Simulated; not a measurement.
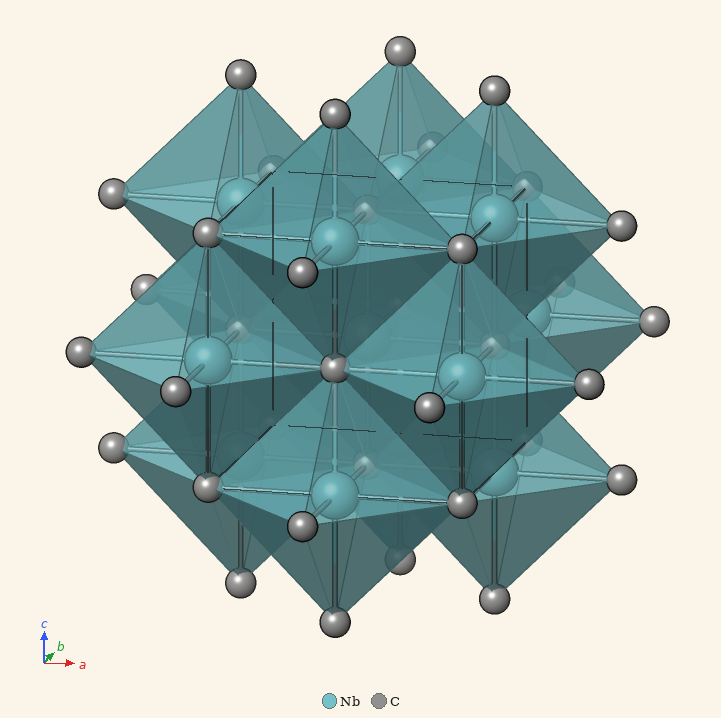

Shown here is a polyhedral view of the crystal, taken slightly off an axis. Atoms at the boundary of the conventional unit cell (the box) are drawn once for each face, edge or corner they touch. A few atoms beyond the faces are included.

NbC, rock salt (NaCl type), space group Fm-3m (No. 225), a = 4.485 Å, b = 4.485 Å, c = 4.485 Å, α = 90.00°, β = 90.00°, γ = 90.00°. The starting point was a random cell made by a generator, so it need not be a real form of the compound. Earlier steps of the study may have refined or changed the cell and positions. A calculation with the program used it as input.

This one geometry was computed with an electronic-structure code (DFT, plane waves, PAW) at three levels of theory: LDA, PBE and r2SCAN.

Question: Which level gives the highest pressure at this volume, and what does that say about its equilibrium volume?

Answer: Highest: PBE (0.0 GPa), which points to the largest equilibrium volume. Lowest, with the smallest volume: LDA (-12.0 GPa). Levels within 0.5 GPa of each other can't be told apart.

Question: How does the band gap change with the level of theory?

Answer: All levels give a metal.

Question: Collect the results in a table.

Answer:
| level | cutoff (eV) | k-mesh of the run's cell | gap (eV) | pressure (GPa) |
| --- | --- | --- | --- | --- |
| LDA | 420 | 22×22×22 | metal | -12.0 |
| PBE | 420 | 22×22×22 | metal | 0.0 |
| r2SCAN | 500 | 22×22×22 | metal | -0.7 |

Gaps are taken on the k-mesh or band path of each run.

Wall-clock times with 2 atoms in the input: PBE single point, 24 s; LDA single point, 25 s; r2SCAN single point, 35 s. They ran on one thread of Arm Neoverse V1. Launch command: `dft run input.yaml --threads 1 --pin off --max-ram 2560MiB --backend cpu --events-out ev --progress --plain --runs-dir out`. This isn't a like-for-like benchmark. The hosts were shared with other jobs. The program was a development build.
